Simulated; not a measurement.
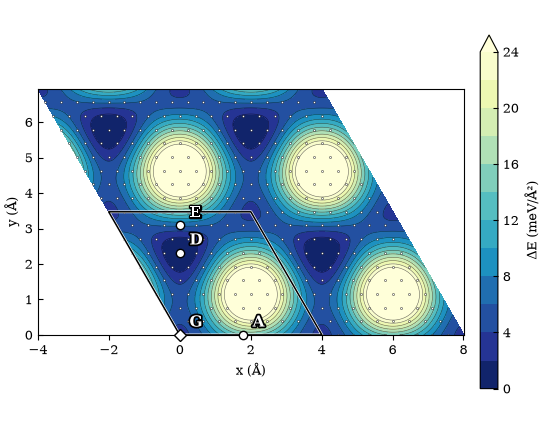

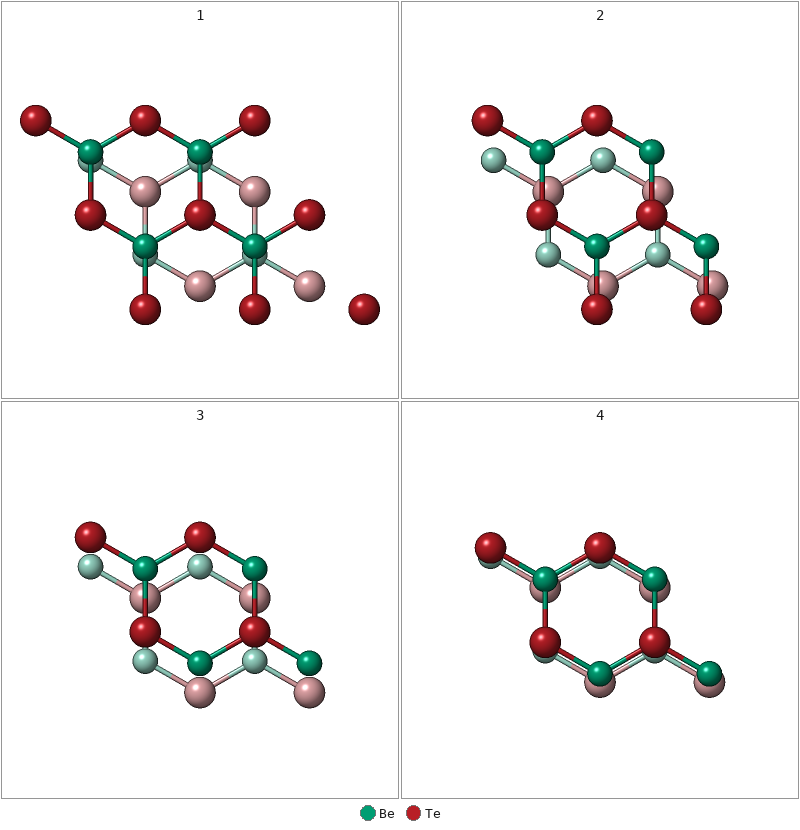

A bilayer of two BeTe sheets of the honeycomb type, the upper one turned by 180 degrees about the normal (4 atoms in the cell). 
- The upper layer of a bilayer is slid over the lower one; relaxed at each slide: nothing; the origin of the map has Be3 above Be1; the distance between the facing planes is held at 3.46 Å.
- Places are given modulo a cell vector. The map is drawn in real space over the plane of the slide.
- The grid has 9 × 9 points; 19 points were computed and 62 follow by symmetry.
- All energies are given in meV/Å² relative to the lowest grid point.
- At a held distance the lowest stacking need not be the one that binds best once the distance relaxes.
- Level of theory: DFT PBE+D3(BJ), scalar-relativistic, plane waves, PAW. Settings: cutoff 420 eV, k-mesh 9×9×1, gaussian smearing 0.05 eV, no spin polarisation.

The picture shows filled contours, dots at the grid points, the outline of one cell of the 2 × 2 shown, one colour for all values above the top of the scale, lettered points. Between grid points the surface is interpolated. The numbered pictures are the structures at these points, in random order. They are seen from 5° off the normal. The lower layer is drawn fainter.

> Which structure belongs to which point?

A is structure 2: (4/9, 0/9) of the cell vectors, 13.9 meV/Å²; D is structure 4: (3/9, 6/9) of the cell vectors, 0.0 meV/Å²; E is structure 3: (4/9, 8/9) of the cell vectors, 6.4 meV/Å²; G is structure 1: (0/9, 0/9) of the cell vectors, 3.5 meV/Å².

The run behind this (4 atoms in its input) needed 7.5 min on one thread of AMD EPYC 7R43 (Zen 3). Launch command: `dft run input.yaml --threads 1 --pin off --max-ram 3072MiB --backend cpu --events-out ev --progress --plain --runs-dir out`. The host was shared, so the time is rough. The program was a development build.
